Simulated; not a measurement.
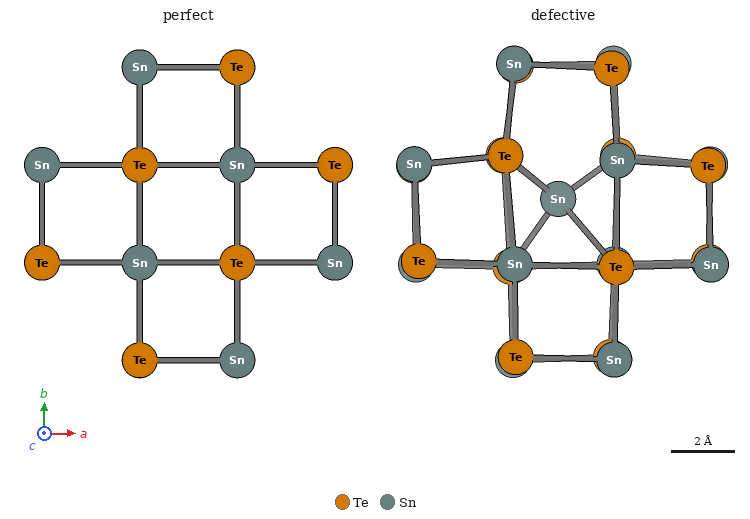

Left: perfect SnTe. Right: the same region with one point defect, after relaxing the atoms in a supercell of 64 sites. The picture is a ball-and-stick view of the atoms within 6.0 Å of one point, in a slice 4.2 Å thick across the line of sight, seen along the c axis.

The calculation used DFT, PBEsol, PAW, plane waves. (plane-wave cutoff 420 eV; k-point mesh 1 × 1 × 1; mesh shifted by (0.25, 0.25, 0.25); no spin polarisation) Fermi-Dirac smearing of 0.01 eV. The axes drawn are those of the host's conventional cell.

### Which defect is it?

An extra tin atom is put between the host's atoms (an interstitial).

The charge state of the cell is 0.

### How does the lattice respond?

The Sn atom starts at a place that has, in the undisturbed host, about 4 Sn at 2.72 Å, 4 Te at 2.72 Å around it and ends with 4 Sn at 2.86 to 3.11 Å, 3 Te at 2.92 to 3.08 Å. Of the host's atoms, a tin atom moves furthest from its site, by 0.59 Å. The Sn atom itself moves about 0.53 Å from where it was put, the exact value depending on how a shift of the host is counted.

Timing: the PBEsol relaxation behind this (65 atoms in its input) took 19 s on one NVIDIA GB300 GPU, with 8 threads of Arm Neoverse V2. The command was `dft run in.yaml --threads 8 --pin off --max-ram 118750MiB --runs-dir r --events-out ev --progress --plain --backend cuda --devices 0,`. The machine was shared, and the program was a development build.
